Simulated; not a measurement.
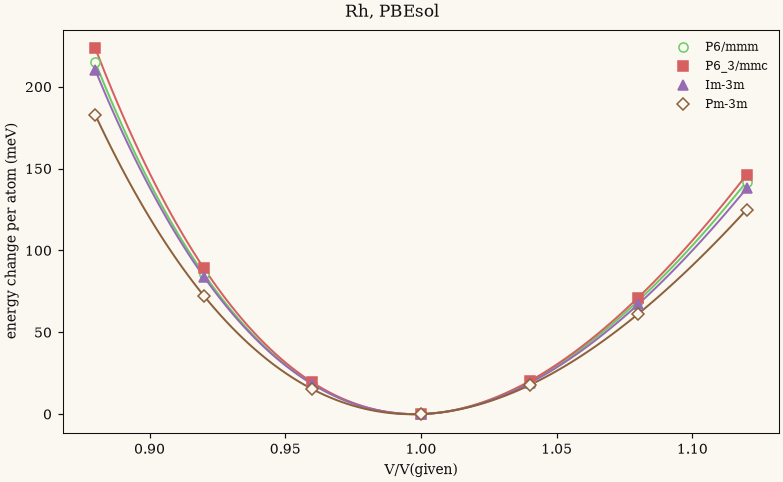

Energy change per atom against V/V(given), with one curve for each structure, for Rh. Each energy curve has its own zero, so the curves don't rank the structures.

Settings that differ: P6/mmm: k mesh 10×10×13; P6_3/mmc: k mesh 15×15×8; Im-3m: k mesh 16×16×16; Pm-3m: k mesh 14×14×14; V(given) differs: P6/mmm 13.89 Å³/atom, P6_3/mmc 13.58 Å³/atom, Im-3m 13.92 Å³/atom, Pm-3m 15.64 Å³/atom.

The fitted equilibrium volumes, smallest first, are P6_3/mmc 13.55, P6/mmm 13.86, Im-3m 13.89, Pm-3m 15.59 Å³/atom. The fitted bulk moduli, smallest first, are Pm-3m 213, Im-3m 269, P6/mmm 276, P6_3/mmc 293 GPa.

Computed with an electronic-structure code: plane-wave DFT, scalar-relativistic PAW made under PBE with cores redone for the functional, no dispersion; the given relaxed cell is scaled uniformly, energy at zero smearing counts from the unscaled cell, pressure at the given Fermi-Dirac smearing is positive in compression. Level: PBEsol, no spin polarisation.

wave cutoff 420 eV; smearing width 0.1 eV.

Time and hardware: 28 timed runs behind this (PBEsol equation of state) needed 0.51 to 2.5 s of wall time each (median 1.3 s), on 2 threads of Arm Neoverse V1 or Arm Neoverse V2 (where recorded). Some hosts were shared, and the program was a development build.
